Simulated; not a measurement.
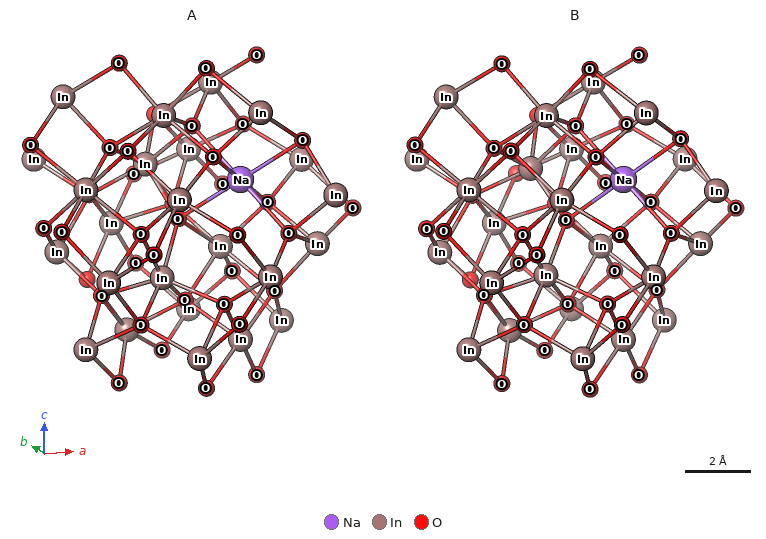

Two geometries of a defect cell of composition NaIn31O48, drawn at one scale. One is the start of a relaxation, the other its converged end. A ball-and-stick model of the atoms within 5.8 Å of the atom that moves most (axes of the cell of the calculation (origin shifted)), seen slightly off an axis.

Computed with DFT, HSE06, PAW, plane waves. Settings: plane-wave cutoff 420 eV; k-point mesh 1 × 1 × 1; mesh shifted by (0.25, 0.25, 0.25); collinear spin; atoms relaxed in a fixed cell; force threshold 0.03 eV/Å; at most 80 steps.

> Which one is relaxed?

Structure A is the relaxed one. After 6 geometry steps the energy has fallen by 0.698 eV per cell of the calculation. The largest force component goes from 0.87 to 0.023 eV/Å. The largest moves, 0.18 Å, are those of O atoms. By element the largest moves are O 0.18 Å, In 0.16 Å. Na stays in place. The lattice vectors keep their values. Some distances before and after: In–O 2.175 → 2.427 Å, In–O 2.157 → 2.233 Å, Na–O 2.341 → 2.408 Å, In–O 2.136 → 2.201 Å. Among the angles between lasting bonds that change: In–O–In 99.6° → 110.0°, In–O–In 97.5° → 106.3°, O–In–O 166.7° → 158.7°.

Time and hardware: the HSE06 relaxation behind this (80 atoms in its input) took 2.8 min on one NVIDIA GB200 GPU, with 8 threads of Arm Neoverse V2. The command was `dft run in.yaml --threads 8 --pin off --max-ram 118750MiB --runs-dir r --events-out ev --progress --plain --backend cuda --devices 0, --max-vram 170GiB`. The host was shared, and the program was a development build.
